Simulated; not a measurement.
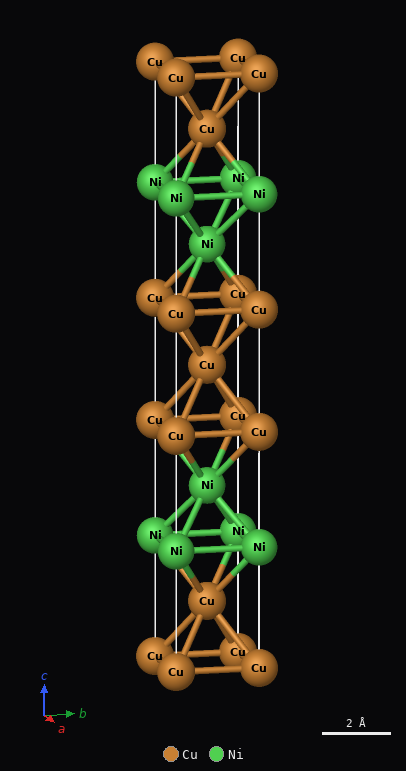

The image is a ball-and-stick drawing of a crystal, viewed slightly off an axis. The outline marks the conventional unit cell. Cell: a = 2.53 Å, b = 2.53 Å, c = 17.92 Å, α = 90.00°, β = 90.00°, γ = 90.00°.

Starting structure: a structure type filled with these elements by a generator (whether the compound takes this form wasn't checked). Earlier steps of the study may have refined or changed the cell and positions. A calculation with the program used it as input.

**Summary of the structure:**

Formula: Cu3Ni2. The lattice is body-centred tetragonal and the space group I4/mmm (No. 139). With Z = 2, the cell contains 6 Cu, 4 Ni. The Ni atoms are each bonded to eight Ni and four Cu in a cuboctahedral arrangement (about 2.5 Å to Ni, 2.5 Å to Cu). Cu takes two kinds of site: 4e with eight Cu and four Ni in a cuboctahedral arrangement (about 2.6 Å to Cu, 2.5 Å to Ni); 2a with twelve Cu in a cuboctahedral arrangement at about 2.5 Å. The bonds build a three-dimensional framework.

Run with DFT PBE, scalar-relativistic, plane waves, PAW and these settings: E_cut = 420 eV, k-points about 0.18 Å⁻¹ apart, Gaussian smearing of 0.1 eV, collinear spins.

**Which atoms carry magnetic moments in this run, and how do they order?**

The state reached is ferromagnetic. Sizes: Ni 0.5 μB; net moment 0.8 μB in the run's cell of 5 atoms.

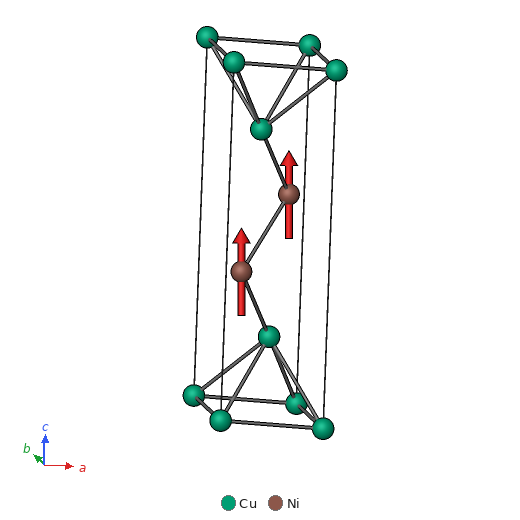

Site moments above 0.25 μB as arrows, small induced ones on non-metal atoms left out (red along the largest or up, blue against, purple across). The run's cell of 5 atoms is drawn in a reduced setting, so axes and origin can differ from the first picture.

**What is the band gap, if any?**

No gap: in this calculation bands cross the Fermi level.

**Predict the Bader charges.**

Cu +0.01 e; Ni -0.02 e.

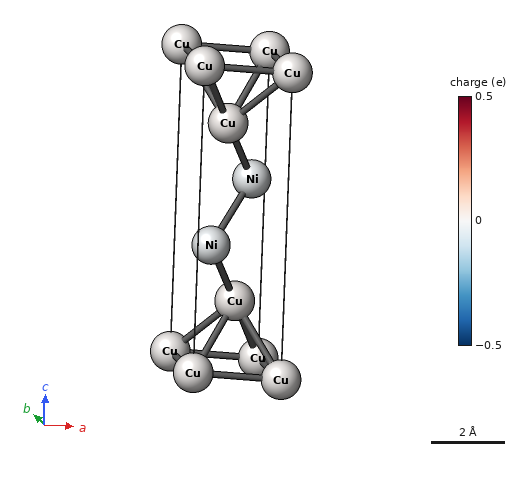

The atoms coloured by those charges. The run's cell of 5 atoms is drawn in a reduced setting, so axes and origin can differ from the first picture.

**Has the structure come to rest?**

Yes. All forces vanish to within 0.01 eV/Å. The pressure is 0.0 GPa, close to zero.

The run behind this (5 atoms in its input, 2 SCF iterations) took 2.6 min (wall time) on 4 threads of Intel Xeon at 2.7 GHz, with a peak memory of 2.9 GiB. Launch command: `dft run input.yaml --threads 4 --pin off --max-ram 8192MiB --backend cpu --events-out ev --progress --plain --runs-dir out`. The host was shared, so the time is rough. The program was a development build.
